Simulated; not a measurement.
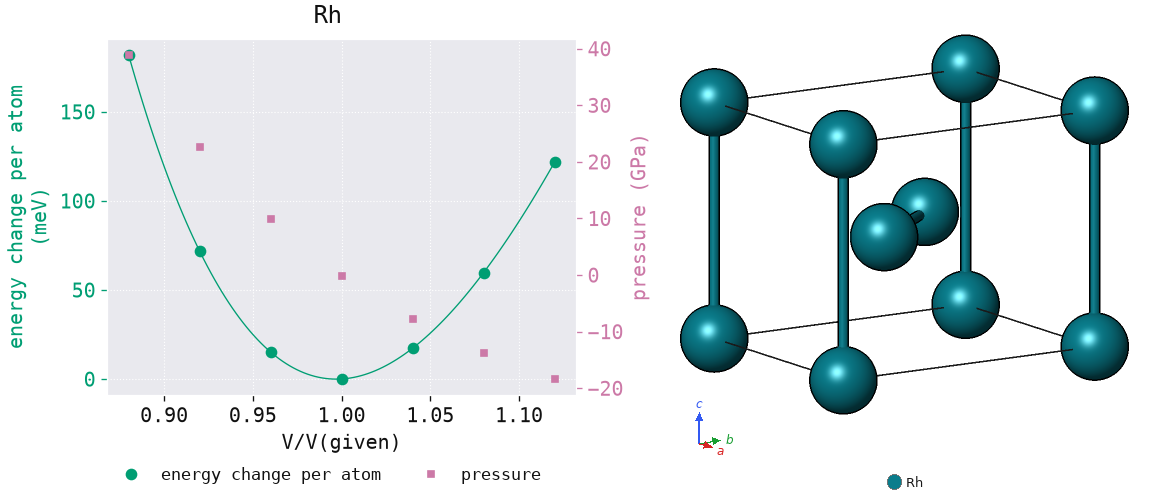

The picture above shows the energy change per atom and pressure against V/V(given) for Rh, space group P6/mmm (No. 191). The conventional cell is drawn beside the plot.

Structure:
```
Rh
1.0
     4.36633    0.00000    0.00000
    -2.18317    3.78135    0.00000
     0.00000    0.00000    2.68045
Rh
3
Direct
  0.00000 0.00000 0.00000
  0.33333 0.66667 0.50000
  0.66667 0.33333 0.50000
```

Calculation: plane-wave DFT, scalar-relativistic PAW made under PBE with cores redone for the functional, no dispersion; the given relaxed cell is scaled uniformly, energy at zero smearing counts from the unscaled cell, pressure at the given Fermi-Dirac smearing is positive in compression. Level: RPBE, no spin polarisation.

wave cutoff 420 eV; smearing width 0.1 eV; k mesh 9×9×13.

V(given) is 14.75 Å³/atom.

**How stiff is the solid, and where is its volume at rest?**

A third-order Birch–Murnaghan fit gives V0 = 14.71 Å³/atom, B0 = 222 GPa and B′ = 5.2.

**Read off the course of the pressure.**

It falls from 38.89 GPa at V/V(given) 0.88 to −18.40 GPa at 1.12, and changes sign near 1.00.

Timing: 7 timed runs behind this (RPBE equation of state; inputs of 3 atoms) took 1.1 to 1.8 s of wall time each (median 1.3 s), on 2 threads (processor not recorded). The program was a development build.
